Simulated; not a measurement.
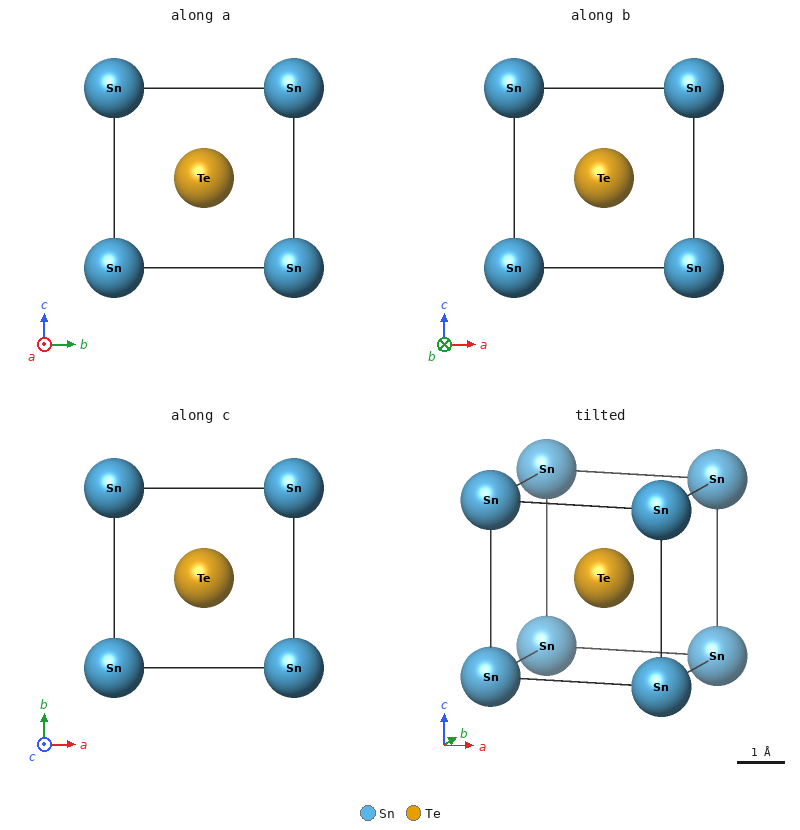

The figure gives a spheres-only picture of the atoms, viewed along the a axis, along the b axis, along the c axis and slightly off an axis. The lines enclose the conventional unit cell; boundary atoms appear with their images.

Lattice parameters: a = 3.8918 Å, b = 3.8918 Å, c = 3.8918 Å, α = 90.000°, β = 90.000°, γ = 90.000°.

Transcribe the picture into a CIF with its space group and independent sites.

Answer.
```cif
data_structure
_symmetry_space_group_name_H-M 'P m -3 m'
_symmetry_Int_Tables_number 221
_cell_length_a 3.8918
_cell_length_b 3.8918
_cell_length_c 3.8918
_cell_angle_alpha 90.000
_cell_angle_beta 90.000
_cell_angle_gamma 90.000
_cell_volume 58.95
loop_
_atom_site_label
_atom_site_type_symbol
_atom_site_symmetry_multiplicity
_atom_site_Wyckoff_symbol
_atom_site_fract_x
_atom_site_fract_y
_atom_site_fract_z
_atom_site_occupancy
Sn1 Sn 1 a 0.0000 0.0000 0.0000 1
Te1 Te 1 b 0.5000 0.5000 0.5000 1
```

The structure was taken from a structure type filled with these elements by a generator (whether the compound takes this form wasn't checked). Earlier steps of the study may have refined or changed the cell and positions. An electronic-structure calculation with the program was run on it.

Timing: the HSE06 single point behind this (2 atoms in its input) took 14 s on 4 threads of Intel Xeon Platinum 8259CL (Skylake/Cascade Lake). The command was `dft run input.yaml --threads 4 --pin off --max-ram 3686MiB --backend cpu --events-out ev --progress --plain --runs-dir out`. The host was shared with other jobs. The program was a development build.
